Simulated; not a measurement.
# How much does Sn in Ru(0001), 2x2 scatter?

How strong a scatterer is Sn in Ru(0001), 2x2, and does relaxation matter?

Method: plane-wave DFT, PBE, PAW files; ballistic transport by layer matching (Landauer), zero bias; PAW set soft_1, in the first sound run; inputs show where later runs differ.

## (1) Starting point

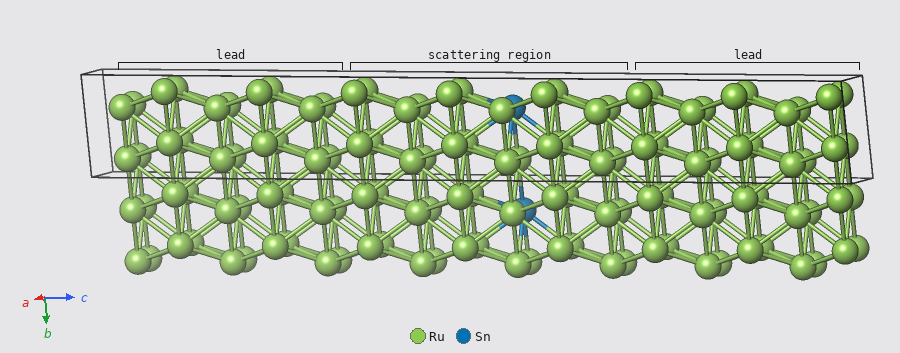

The cell as given, from the side, with the c axis across the page (ruthenium green, tin blue). 1×2×1 cells are drawn.

The cell holds 64 atoms: 63 Ru and 1 Sn. Cell: a = 5.412 Å, b = 5.412 Å, c = 34.255 Å, α = 90.0°, β = 90.0°, γ = 120.0°. It derives from Ru. Regions: lead, 40 atoms (40 Ru); scattering region, 24 atoms (23 Ru and 1 Sn). The structure is stacked along c, and the current runs across the ab planes.

## (2) Transmission at ideal sites

The defect sits in one plane of the supercell, all atoms on ideal sites; the layers about the cell's end are the lead. The mesh across the current, 12×12, is finer than the density's, because channels open and close sharply across the zone. Energies from -0.1 to 0.1 eV in steps of 0.05 eV are too few for the program's thermal sum, so it prints no conductance; for a metal the transmission near the Fermi level serves, at a fraction of the cost.

input.yaml reads:

```yaml
crystal:
  lattice:
    - [5.4116, 0.0, 0.0]
    - [-2.7058, 4.6865830751, 0.0]
    - [0.0, 0.0, 34.2552]
  atoms:
    - { symbol: Ru, position: [0.1666666667, 0.3333333333, 0.03125] }
    - { symbol: Ru, position: [0.1666666667, 0.8333333333, 0.03125] }
    - { symbol: Ru, position: [0.6666666667, 0.3333333333, 0.03125] }
    - { symbol: Ru, position: [0.6666666667, 0.8333333333, 0.03125] }
    - { symbol: Ru, position: [0.3333333333, 0.1666666667, 0.09375] }
    - { symbol: Ru, position: [0.3333333333, 0.6666666667, 0.09375] }
    - { symbol: Ru, position: [0.8333333333, 0.1666666667, 0.09375] }
    - { symbol: Ru, position: [0.8333333333, 0.6666666667, 0.09375] }
    - { symbol: Ru, position: [0.1666666667, 0.3333333333, 0.15625] }
    - { symbol: Ru, position: [0.1666666667, 0.8333333333, 0.15625] }
    - { symbol: Ru, position: [0.6666666667, 0.3333333333, 0.15625] }
    - { symbol: Ru, position: [0.6666666667, 0.8333333333, 0.15625] }
    - { symbol: Ru, position: [0.3333333333, 0.1666666667, 0.21875] }
    - { symbol: Ru, position: [0.3333333333, 0.6666666667, 0.21875] }
    - { symbol: Ru, position: [0.8333333333, 0.1666666667, 0.21875] }
    - { symbol: Ru, position: [0.8333333333, 0.6666666667, 0.21875] }
    - { symbol: Ru, position: [0.1666666667, 0.3333333333, 0.28125] }
    - { symbol: Ru, position: [0.1666666667, 0.8333333333, 0.28125] }
    - { symbol: Ru, position: [0.6666666667, 0.3333333333, 0.28125] }
    - { symbol: Ru, position: [0.6666666667, 0.8333333333, 0.28125] }
    - { symbol: Ru, position: [0.3333333333, 0.1666666667, 0.34375] }
    - { symbol: Ru, position: [0.3333333333, 0.6666666667, 0.34375] }
    - { symbol: Ru, position: [0.8333333333, 0.1666666667, 0.34375] }
    - { symbol: Ru, position: [0.8333333333, 0.6666666667, 0.34375] }
    - { symbol: Ru, position: [0.1666666667, 0.3333333333, 0.40625] }
    - { symbol: Ru, position: [0.1666666667, 0.8333333333, 0.40625] }
    - { symbol: Ru, position: [0.6666666667, 0.3333333333, 0.40625] }
    - { symbol: Ru, position: [0.6666666667, 0.8333333333, 0.40625] }
    - { symbol: Ru, position: [0.3333333333, 0.1666666667, 0.46875] }
    - { symbol: Ru, position: [0.3333333333, 0.6666666667, 0.46875] }
    - { symbol: Ru, position: [0.8333333333, 0.1666666667, 0.46875] }
    - { symbol: Ru, position: [0.8333333333, 0.6666666667, 0.46875] }
    - { symbol: Sn, position: [0.1666666667, 0.3333333333, 0.53125] }
    - { symbol: Ru, position: [0.1666666667, 0.8333333333, 0.53125] }
    - { symbol: Ru, position: [0.6666666667, 0.3333333333, 0.53125] }
    - { symbol: Ru, position: [0.6666666667, 0.8333333333, 0.53125] }
    - { symbol: Ru, position: [0.3333333333, 0.1666666667, 0.59375] }
    - { symbol: Ru, position: [0.3333333333, 0.6666666667, 0.59375] }
    - { symbol: Ru, position: [0.8333333333, 0.1666666667, 0.59375] }
    - { symbol: Ru, position: [0.8333333333, 0.6666666667, 0.59375] }
    - { symbol: Ru, position: [0.1666666667, 0.3333333333, 0.65625] }
    - { symbol: Ru, position: [0.1666666667, 0.8333333333, 0.65625] }
    - { symbol: Ru, position: [0.6666666667, 0.3333333333, 0.65625] }
    - { symbol: Ru, position: [0.6666666667, 0.8333333333, 0.65625] }
    - { symbol: Ru, position: [0.3333333333, 0.1666666667, 0.71875] }
    - { symbol: Ru, position: [0.3333333333, 0.6666666667, 0.71875] }
    - { symbol: Ru, position: [0.8333333333, 0.1666666667, 0.71875] }
    - { symbol: Ru, position: [0.8333333333, 0.6666666667, 0.71875] }
    - { symbol: Ru, position: [0.1666666667, 0.3333333333, 0.78125] }
    - { symbol: Ru, position: [0.1666666667, 0.8333333333, 0.78125] }
    - { symbol: Ru, position: [0.6666666667, 0.3333333333, 0.78125] }
    - { symbol: Ru, position: [0.6666666667, 0.8333333333, 0.78125] }
    - { symbol: Ru, position: [0.3333333333, 0.1666666667, 0.84375] }
    - { symbol: Ru, position: [0.3333333333, 0.6666666667, 0.84375] }
    - { symbol: Ru, position: [0.8333333333, 0.1666666667, 0.84375] }
    - { symbol: Ru, position: [0.8333333333, 0.6666666667, 0.84375] }
    - { symbol: Ru, position: [0.1666666667, 0.3333333333, 0.90625] }
    - { symbol: Ru, position: [0.1666666667, 0.8333333333, 0.90625] }
    - { symbol: Ru, position: [0.6666666667, 0.3333333333, 0.90625] }
    - { symbol: Ru, position: [0.6666666667, 0.8333333333, 0.90625] }
    - { symbol: Ru, position: [0.3333333333, 0.1666666667, 0.96875] }
    - { symbol: Ru, position: [0.3333333333, 0.6666666667, 0.96875] }
    - { symbol: Ru, position: [0.8333333333, 0.1666666667, 0.96875] }
    - { symbol: Ru, position: [0.8333333333, 0.6666666667, 0.96875] }
kpoints:
  mp_grid: { grid: [5, 5, 1] }
hamiltonian:
  xc: pbe
  pseudopotentials: { kind: paw, paw: { folder: soft_1 } }
scf:
  occupations: { method: fermi_dirac, width: 0.1 }
output:
  transmission: { leads: [[0, 8]], kmesh: [12, 12], e_range: [-0.1, 0.1], de: 0.05 }
  write_potential: true
  write_density: true
  volumetric_format: npy
  elf: true
```

Launch:

```bash
$ dft run input.yaml --threads 4 --pin off --max-ram 15360MiB --backend cpu --events-out ev --progress --plain --runs-dir out
```

Numbers of over 12 decimals in the logs are rounded to 6 here.

Output:

```text
Engine: dft, aarch64-unknown-linux-gnu
Pseudopotentials: kind: paw
Pseudopotential: Ru, paw, valence charge 16, recommended cutoff 420 eV (normal), soft_1/Ru.paw
Pseudopotential: Sn, paw, valence charge 14, recommended cutoff 420 eV (normal), soft_1/Sn.paw
Functional definition: PBE
  parameter kappa = 0.804
  parameter beta = 0.066725
  exchange = pbe_x(kappa = kappa, mu = beta*pi^2/3)
  correlation = pbe_c(beta = beta)
Crystal: 64 atoms, lattice volume = 868.777 Å³
Basis set: ecut = 420 eV, 16909 PW (Γ)
Bands: 614, of which v1, the nominal top of the filled ones, is band 511 counted from 1 (510 counted from 0)
Symmetry: 12 space group operations
Space group: P-6m2 (ITA 187), of the structure as read, at distance tolerance 9.5e-5 Å
k-points: 5 of 25 (time reversal used)
Non-local potential: Ru, projectors of the file, l = 0: 3, l = 1: 2, l = 2: 2, l = 3: 1
Non-local potential: Sn, projectors of the file, l = 0: 2, l = 1: 2, l = 2: 2, l = 3: 1
PAW form: soft (Blöchl's): semilocal exchange-correlation on the pseudo side does not see the compensation charge
PAW one-centre angular grid: Ru, 590 points (default); XC on 64 Gauss nodes
PAW one-centre angular grid: Sn, 590 points (default); XC on 64 Gauss nodes
Initial density: superposition of atomic densities (chi_scale 0.1, normalization cell, long waves 45 % of neutral atoms (reshape's long-wave potential 1.45 eV rms, cloud 2.85 Å wide))
Initial wavefunctions: pseudopotential atomic-orbital guess
Functional: x = pbe(κ = 0.804, μ = 0.219515), c = pbe(β = 0.066725)
SCF iter   1: F=—  HF=-376441.345102 eV  |F-HF|=—  |Δ(HF+E_count)|=         —  Δρ=1.42e-1  dr2=5.41e3  ethr=3.10e-3  ⟨swp⟩=5.2  Hψ=10077  notcnv=0  defer=11
preconditioner: auto → Kerker (q_TF=auto, 2.803 Å⁻¹)  [metal: Δε(μ)=0.033 eV  Ē_g=5.853 eV  σ=0.100 eV  W_gap=0.08  n_scr=348 (ndim 8)  ℏωp=28.7 eV  f_vac=0.000  D(μ)=52.68/eV (n_scr^D=510)]
SCF iter   2: F=—  HF=-376400.806844 eV  |F-HF|=—  |Δ(HF+E_count)|=    4.05e1  Δρ=7.52e-2  dr2=2.59e3  ethr=3.10e-3  ⟨swp⟩=2.0  Hψ=5601  notcnv=0  defer=69
SCF iter   3: F=—  HF=-376384.243465 eV  |F-HF|=—  |Δ(HF+E_count)|=    1.66e1  Δρ=1.48e-2  dr2=6.34e1  ethr=3.10e-3  ⟨swp⟩=2.8  Hψ=5744  notcnv=0  defer=57
SCF iter   4: F=—  HF=-376383.376315 eV  |F-HF|=—  |Δ(HF+E_count)|=   8.67e-1  Δρ=4.10e-3  dr2=1.98e1  ethr=3.10e-3  ⟨swp⟩=2.2  Hψ=3811  notcnv=0  defer=51
SCF iter   5: F=—  HF=-376383.293112 eV  |F-HF|=—  |Δ(HF+E_count)|=   8.32e-2  Δρ=2.12e-3  dr2=5.96e-1  ethr=1.94e-3  ⟨swp⟩=1.0  Hψ=3014  notcnv=0  defer=54
SCF iter   6: F=—  HF=-376383.290302 eV  |F-HF|=—  |Δ(HF+E_count)|=   2.81e-3  Δρ=4.30e-4  dr2=1.15e-2  ethr=5.83e-5  ⟨swp⟩=1.2  Hψ=3120  notcnv=0  defer=55
SCF iter   7: F=—  HF=-376383.290040 eV  |F-HF|=—  |Δ(HF+E_count)|=   2.62e-4  Δρ=1.35e-4  dr2=1.39e-3  ethr=1.13e-6  ⟨swp⟩=2.0  Hψ=3048  notcnv=0  defer=55
SCF iter   8: F=—  HF=-376383.290065 eV  |F-HF|=—  |Δ(HF+E_count)|=   2.46e-5  Δρ=3.39e-5  dr2=1.10e-4  ethr=1.36e-7  ⟨swp⟩=2.0  Hψ=3293  notcnv=0  defer=55
SCF iter   9: F=—  HF=-376383.290051 eV  |F-HF|=—  |Δ(HF+E_count)|=   1.41e-5  Δρ=8.33e-6  dr2=1.13e-5  ethr=1.07e-8  ⟨swp⟩=2.0  Hψ=3537  notcnv=0  defer=55
SCF iter  10: F=—  HF=-376383.292368 eV  |F-HF|=—  |Δ(HF+E_count)|=   2.32e-3  Δρ=2.13e-6  dr2=1.38e-6  ethr=1.10e-9  ⟨swp⟩=1.8  Hψ=3493  notcnv=0  defer=56
SCF iter  11: F=-376383.292367 eV  HF=-376383.292368 eV  |F-HF|=4.08e-8  |Δ(HF+E_count)|=   4.19e-9  Δρ=4.05e-7  dr2=4.15e-8  ethr=9.78e-12  ⟨swp⟩=7.0  Hψ=8606  notcnv=0
SCF 1 converged in 11 iterations: F = -376383.292367 eV  dr2 = 4.15e-8
  greatest PAW one-centre occupation: 1.000 electrons in one spin orbital (limit 2), on the Ru atom at site 35 (counted from 0), in its partial waves of l = 0
transmission: 120 of 1197 steps passed
transmission: 240 of 1197 steps passed
[...]
transmission: 1197 of 1197 steps passed
SCF converged after 11 iterations
Free energy (F): -376383.292367 eV
Harris-Foulkes:  -376383.292368 eV  (|F-HF|=4.08e-8)
Internal energy: -376381.202650 eV  (E = F + TS)
E sigma→0 (E₀):  -376382.247509 eV
Entropy (-TS):   -2.089717 eV (-32.652 meV/atom)
Fermi energy:    23.374822 eV
--- Per-component energies (eV) ---
  E_band       = -3420.085446
  E_kinetic    = 29198.255529
  E_local      = -80590.469103  (includes V_loc(G=0)·N_el)
  E_nonlocal   = 26141.151943
  E_hartree    = 26914.997157
  E_xc         = -10851.876589
  E_vxc        = -13646.188970  (∫ρ·V_xc dr)
  E_paw        = -224970.850430  (= ΣΔE_a)
  E_vpaw       = -18352.866564  (= ΣTr[D̂ρ^β])
  E_aug_tail   = 0.039669  (compensation charges beyond the density's cutoff)
  E_ewald      = -142222.450827
  E_smearing   = -2.089717  (= −TS)
  E_closure    = -0.000000  (closes the sum)
  Σ components = -376383.292367   (vs F -376383.292367, Δ=0.00e0)
--- Band table (eV; the first three rows and the last of 5) ---
  k-point 0: bands = [... 507 lower, 24.1188, 24.1290, 24.1448, 24.1471, 24.1471, 24.2455, 24.2455, 24.3118, ... 99 higher]
  k-point 1: bands = [... 507 lower, 23.5466, 23.7038, 23.7140, 23.8612, 23.8817, 23.9064, 23.9218, 23.9272, ... 99 higher]
  k-point 2: bands = [... 507 lower, 23.1099, 23.1277, 23.1637, 23.1690, 23.2175, 23.2260, 23.3236, 23.3441, ... 99 higher]
  k-point 4: bands = [... 507 lower, 22.9696, 23.0173, 23.0306, 23.0769, 23.1492, 23.2667, 23.2812, 23.3548, ... 99 higher]
--- Transmission ---
  basis      : 223 plane waves across, 63 finite elements along
  points     : 19, standing for a mesh of 12 x 12
  energies   : 5 from -0.100000 to 0.100000 eV about the Fermi level, 0.050000 eV apart; the leads are filled to 0.000000 eV, and channels, transmission and decay are at 0.000000 eV
  crystal 0  : Ru8, at the sites [0, 8], period 4.2819 Å, over 32.11 Å; its Hamiltonian steps by up to 3.1 meV
    offset         : up to 0.0000 Å between an atom of the period and one for which it stands
    channels       : 5.930556e0 a spin
    conductance    : none, the energies end too early or step too widely for 300 K: set another output.transmission.e_range or a lower de, or, where they end at an eighth of basis.ecutwfc, a higher one
  junction   : crystal 0 to crystal 0, 1.44 to 31.42 Å
    transmission   : 3.262895e0 a spin
    conductance    : none, the energies end too early or step too widely for 300 K: set another output.transmission.e_range or a lower de, or, where they end at an eighth of basis.ecutwfc, a higher one
```

Elapsed: 7.7 min, on 4 threads of Arm Neoverse V1, shared host; peak memory 8.2 GiB; 27 min of CPU time.

This step gave:

```
free energy                                    : -376383.2924 eV
energy at zero smearing                        : -376382.2475 eV
Fermi energy                                   : 23.37 eV
cell area                                      : 25.36 Å²
transmission per spin nearest the Fermi level  : 3.263
open channels per spin nearest the Fermi level : 5.931
step of the lead's potential                   : 3.1 meV
```

Per spin. The transmission, zone mean by energy, zero at the Fermi level:

| energy (eV) | transmission, zone mean |
| --- | --- |
| -0.1000 | 3.27 |
| -0.0500 | 3.35 |
| 0.0000 | 3.26 |
| 0.0500 | 3.15 |
| 0.1000 | 3.16 |

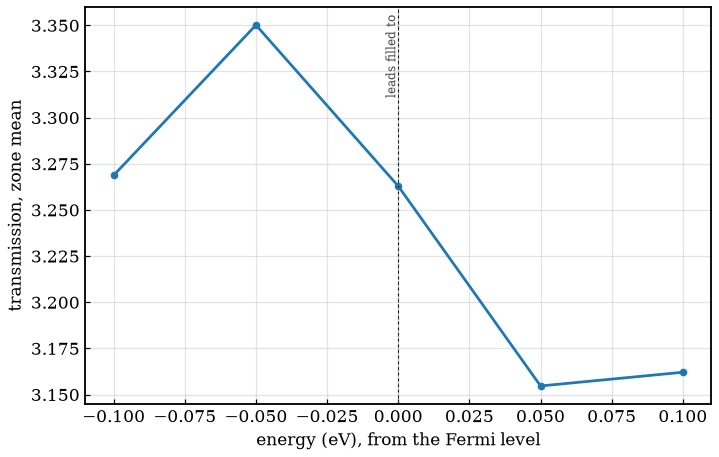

Transmission, zone mean against energy.

Per spin. Open channels, zone mean, lead against energy, zero at the Fermi level:

| energy (eV) | open channels, zone mean, lead |
| --- | --- |
| -0.1000 | 5.64 |
| -0.0500 | 6.01 |
| 0.0000 | 5.93 |
| 0.0500 | 5.64 |
| 0.1000 | 5.22 |

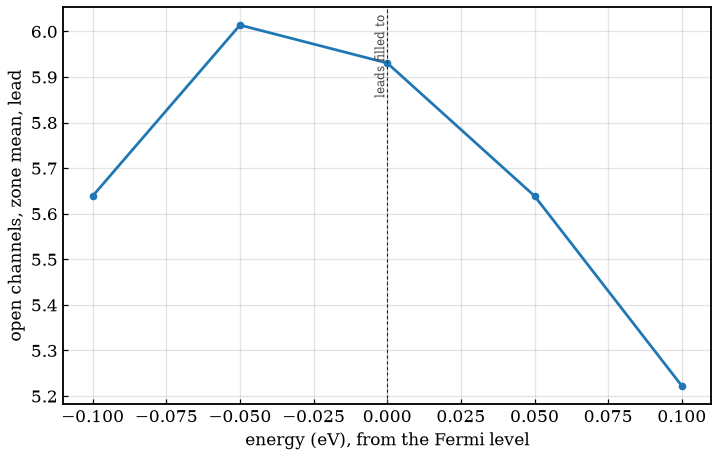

Open channels, zone mean, lead against energy.

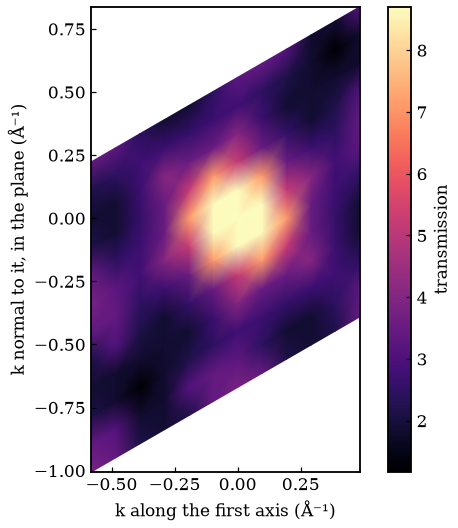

Transmission over k1 and k2. At 0.0000 eV from the Fermi level.

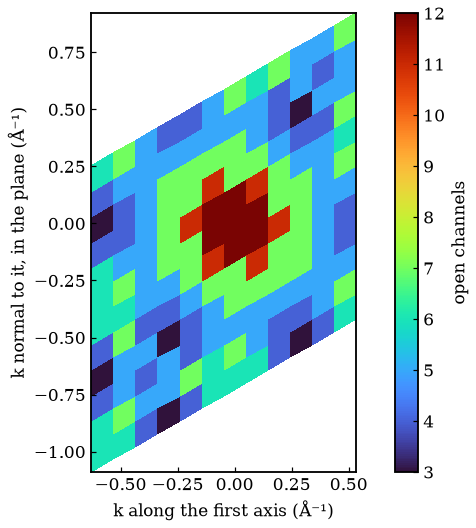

Open channels over k1 and k2. At 0.0000 eV from the Fermi level.

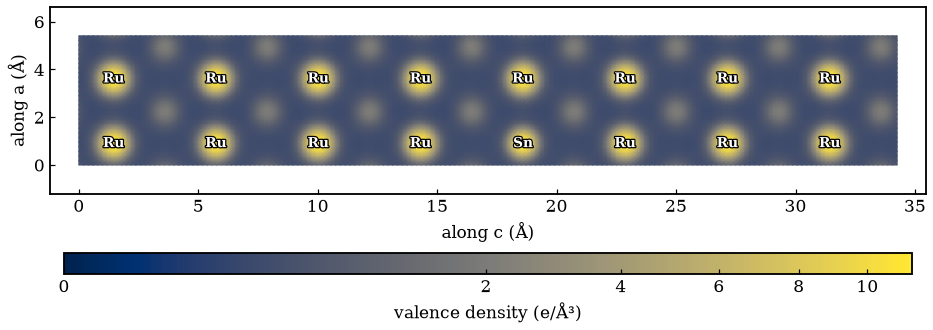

Valence density in the ca plane at fractional y = 0.333, with atoms of Ru and Sn within 0.2 Å of it. It is the smooth field of the valence electrons, not physical close to the nuclei. The colour scale is stretched toward low values.

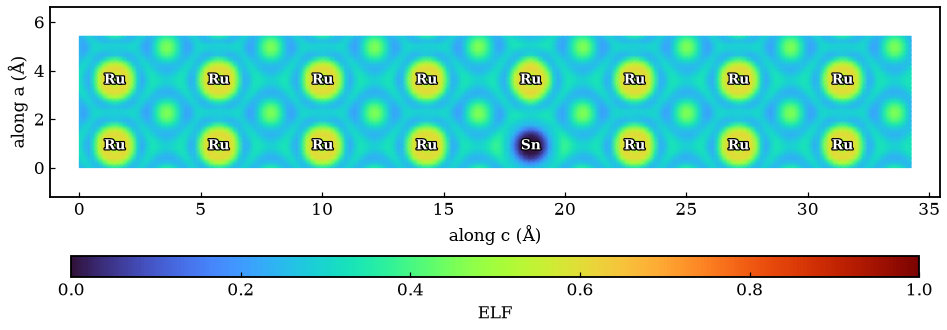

ELF in the ca plane at fractional y = 0.333, with atoms of Ru and Sn within 0.2 Å of it. It is the smooth field of the valence electrons, not physical close to the nuclei.

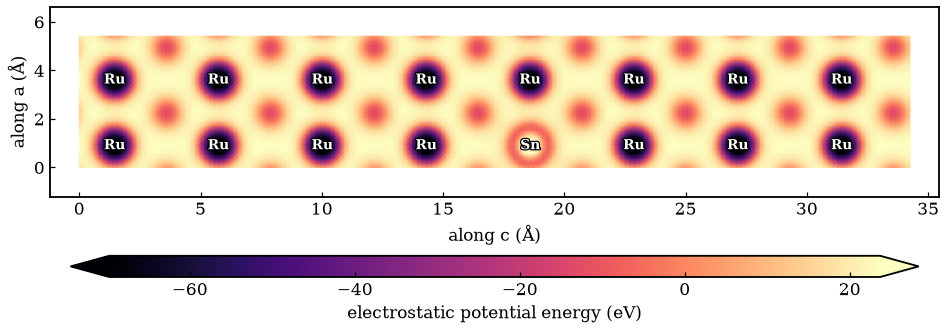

Electrostatic potential energy in the ca plane at fractional y = 0.333, with atoms of Ru and Sn within 0.2 Å of it. With pseudopotentials it is smooth inside the atoms' cores, unlike the true potential.

Over the solved energies the transmission per spin lies between 3.15 and 3.35, out of 5.69 channels of the lead on average (up to 6.01).

## (3) Resistance at ideal sites

This step: plane-wave DFT, PBE, PAW files; ballistic transport by layer matching (Landauer), zero bias; area resistance of the defect plane and resistivity an atomic per cent; PAW set soft_1.

Numbers from this step:

| Item | Value |
| --- | --- |
| area resistance | 0.4469 fΩ m² |
| T over the leads' mean channel count | 0.5555 |
| resistivity per at.% scaled from this dense plane, with the factor 3/4 for isotropic scattering | 6.262 µΩ cm |

Averaged over the energies near the Fermi level, 55.6 % of the channels pass, which makes 0.447 fΩ m².

By hand, with T and the leads' channels N averaged over the energies near the Fermi level: RA = A (h/2e²)(1/T − 1/N) = 25.36×10⁻²⁰ m² × 12 906 Ω × (1/3.256 − 1/5.861) = 0.447 fΩ m². Per atomic per cent: RA × A / V_atom × 0.01 × 3/4 = 6.26 µΩ cm, with the host's V_atom = 13.57 Å³.

(Part 1 of 3 ends here.)

[Logs are printed without paths, hosts, clocks, repeated set-up lines and the standing remarks that a program may print on its own settings, such as how far it seeks lower states.]

[Hosts, paths, dates, database ids (printed as entryN), source tags and the programs' standing remarks are cut or masked in the printed files.]
